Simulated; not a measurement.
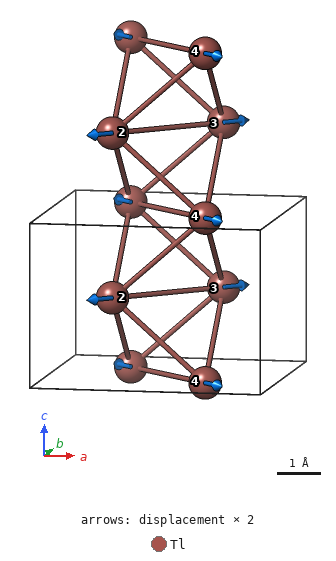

This is a relaxation of crystalline Tl (a generated structure, set up in P4_2/mcm) (coarse preliminary run). The starting structure is drawn; blue arrows show the displacements (the part carried along by the change of the cell is left out), magnified 2 times.

Style: ball-and-stick. Shown: the cell of the calculation, repeated 1 × 1 × 2 with one cell outlined, slightly off an axis.

All numbers below come from DFT PBE, scalar-relativistic, plane waves, PAW.

Input
```yaml
crystal:
  lattice:
    - [5.48735402, 0.0, 0.0]
    - [0.0, 5.48735402, 0.0]
    - [0.0, 0.0, 3.88570943]
  atoms:
    - { symbol: Tl, position: [0.29894384, 0.70105616, 0.0] }
    - { symbol: Tl, position: [0.29894384, 0.29894384, 0.5] }
    - { symbol: Tl, position: [0.70105616, 0.70105616, 0.5] }
    - { symbol: Tl, position: [0.70105616, 0.29894384, 0.0] }
basis:
  ecutwfc: 420
kpoints:
  mp_grid: { grid: [4, 4, 4] }
hamiltonian:
  xc: pbe
scf:
  occupations: { method: gaussian, width: 0.1 }
  lower_state_search: "off"
output:
  forces: true
  stress: true
  eigenvalues: true
relax:
  adjacent_minimum: "off"
  f_tol: 0.04
  max_steps: 70
  cell: { stress_tol: 0.4 }
```

Launched with:
```bash
dft run input.yaml --threads 1 --pin off --max-ram 2560MiB --backend cpu --events-out ev --progress --plain --runs-dir out
```

Q: Describe the change and its energy.

A: Over 5 accepted moves (6 points after the start) the energy falls by 477 meV per atom. The largest force component goes from 2.1 to 0.0026 eV/Å. The pressure goes from 11.00 to 0.04 GPa. At 1 point the geometry stayed and the basis and grid were re-selected for the new cell (energy shift of 0.7 meV per atom at most each time). The largest moves relative to the cell, 0.37 Å, are those of Tl1, Tl2, Tl3 and Tl4. Tl1 goes along [−1 1 0]. Cell: a = b 5.487 → 5.376 Å (−2.0 %), c 3.886 → 4.360 Å (+12.2 %). Volume +7.7 %. Near-neighbour distances that change, for instance: Tl1–Tl4 3.121 → 3.797 Å, Tl1–Tl2 2.940 → 3.459 Å, Tl1–Tl2 (another image) 3.813 → 3.464 Å. Bond angles that change, for instance: Tl2–Tl1–Tl2 82.7° → 78.2°, Tl2–Tl1–Tl3 115.9° → 113.4°, Tl2–Tl1–Tl3 64.1° → 66.6°. The space group (tolerance 0.01 Å) goes from P4_2/mcm (No. 132) to I4/mmm (No. 139).

Limits of the set-up: the k-point mesh may be coarse for a cell with partly filled bands.

The PBE cell relaxation behind this (4 atoms in its input) needed 44 s (wall time) on one thread of Intel Xeon at 2.5 GHz (Skylake/Cascade Lake), with a peak memory of 0.4 GiB. The host was shared, and the program was a development build.
